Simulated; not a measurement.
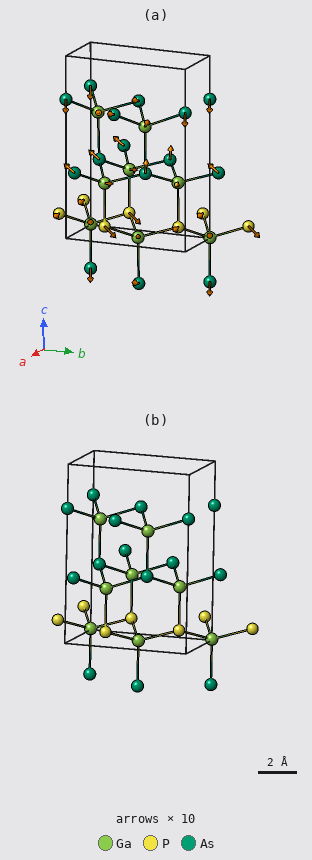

The structure of a crystal of Ga$_{3}$As$_{2}$P (a generated structure, set up in P1) (coarse preliminary run) before (top) and after (bottom) a relaxation, at one scale. The orange arrows give the displacements (the part carried along by the change of the cell is left out), magnified 10 times.

Style: ball-and-stick. Shown: the cell of the calculation, slightly off an axis.

Computed with an electronic-structure code, DFT PBE, scalar-relativistic, plane waves, PAW.

Input file:
```yaml
crystal:
  lattice:
    - [1.950739214, -3.5130293636, -0.0037619452]
    - [-5.8678059346, -3.5220292686, 0.1288968982]
    - [0.1625576042, 0.0832067634, -9.9585728498]
  atoms:
    - { symbol: Ga, position: [0.0133473028, 0.0031320175, 0.0051952617] }
    - { symbol: Ga, position: [0.4932393479, 0.4986225433, 0.0053752472] }
    - { symbol: Ga, position: [0.4890884172, 0.8330658282, 0.3289350039] }
    - { symbol: Ga, position: [0.0043703736, 0.3258872488, 0.3268414385] }
    - { symbol: Ga, position: [0.9892952292, 0.6614407067, 0.6614261917] }
    - { symbol: Ga, position: [0.5140061358, 0.1688688462, 0.6685389593] }
    - { symbol: P, position: [0.4847969038, 0.8349775553, 0.0848324826] }
    - { symbol: P, position: [0.0122361275, 0.3260687707, 0.0904623795] }
    - { symbol: As, position: [0.9958159406, 0.6648240518, 0.4045943587] }
    - { symbol: As, position: [0.5096519444, 0.1777392636, 0.4098771769] }
    - { symbol: As, position: [0.0096964772, 0.0020760204, 0.762144608] }
    - { symbol: As, position: [0.4844558002, 0.5032971475, 0.751776892] }
basis:
  ecutwfc: 420
kpoints:
  mp_grid: { grid: [4, 2, 2] }
hamiltonian:
  xc: pbe
scf:
  occupations: { method: gaussian, width: 0.1 }
  lower_state_search: "off"
output:
  forces: true
  stress: true
  eigenvalues: true
relax:
  adjacent_minimum: "off"
  f_tol: 0.025
  max_steps: 60
  cell: { stress_tol: 0.25 }
```

Command:
```bash
dft run input.yaml --threads 4 --pin off --max-ram 8192MiB --backend cpu --events-out ev --progress --plain --runs-dir out
```

Describe what moved and what it gained.

Answer. The largest move relative to the cell is that of P8, 0.100 Å along [−2 1 −1]. Largest moves by element: P 0.100 Å, As 0.097 Å, Ga 0.073 Å. The drawn cell changes as follows: a 4.018 → 4.026 Å (+0.2 %), b 6.845 → 6.905 Å (+0.9 %), c 9.960 → 9.791 Å (−1.7 %), α 92.1° → 89.7°, γ 88.1° → 90.0°; the volume changes by −0.5 %. Among the contacts that change: Ga1–P7 2.587 → 2.436 Å, Ga6–As10 2.579 → 2.476 Å, Ga1–P7 (another image) 2.338 → 2.435 Å, Ga2–P8 2.525 → 2.437 Å. Among the angles between lasting bonds that change: As11–Ga5–As12 102.7° → 108.3°, As9–Ga3–As10 114.0° → 108.6°, Ga3–As10–Ga6 105.6° → 110.7°. The space group, which depends on the tolerance, stays P1 (No. 1). After 3 accepted moves (4 points after the start) the energy has fallen by 35.5 meV per atom. Largest force component: 1 eV/Å at the start, 0.018 eV/Å at the end. Pressure: 0.18 GPa at the start and 0.03 GPa at the end. At 1 point the geometry stayed and the basis and grid were re-selected for the new cell (energy shift of less than 0.05 meV per atom at most each time).

Timing: the PBE cell relaxation behind this (12 atoms in its input) took 16 s of wall time on 4 threads of Intel Xeon 6975P-C (Granite Rapids), with a peak memory of 0.96 GiB. The host was shared with other jobs. The program was a development build.
